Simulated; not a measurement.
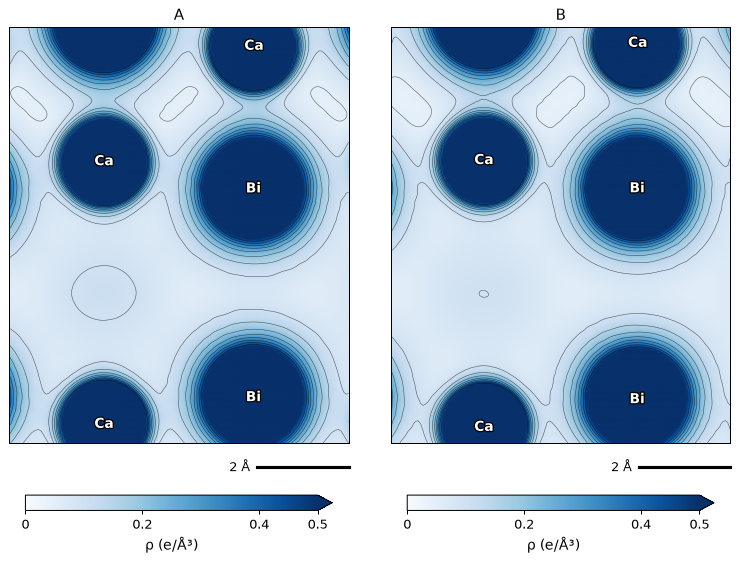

Ca₂Bi. The valence electron density of two cells that differ in size and shape, on the (001) plane of each (indices in the axes of the calculation cell), at one length scale and on one colour scale: B has 31.5 Å³ an atom and A 29.5.

Computed with DFT PBE, scalar-relativistic, plane waves, PAW.

Core electrons are frozen (PAW), and the valence fields are smoothed inside the atomic spheres.

The larger cell:

```
CELL_PARAMETERS angstrom
-4.74912 4.74912 0.00000
2.37456 -2.37456 8.38614
0.00000 4.74912 0.00000
ATOMIC_POSITIONS crystal
Ca 0.00000 0.00000 0.50000
Ca 0.50000 0.00000 0.50000
Ca 0.32632 0.65265 0.00000
Ca 0.67368 0.34735 0.00000
Bi 0.13728 0.27455 0.00000
Bi 0.86272 0.72545 0.00000
```

The smaller cell: a = 6.550 Å, b = 8.881 Å, c = 4.631 Å, α = 105.11°, β = 45.00°, γ = 111.64°.

### What does the compression do to the bonding and the properties?

From the larger cell to the smaller, the shortest Ca–Bi contact goes from 3.17 to 3.11 Å, and the density at its midpoint from 0.18 to 0.19 e/Å³; the pressure goes from 2.2 to 5 GPa.

Cost: of two timed runs behind this (PBE fixed-volume relaxation; inputs of 6 atoms), the shorter took 2.9 min of wall time and the longer 3.2 min, on one thread of Intel Xeon Platinum 8175M (Skylake/Cascade Lake). The hosts were shared with other jobs. The program was a development build.
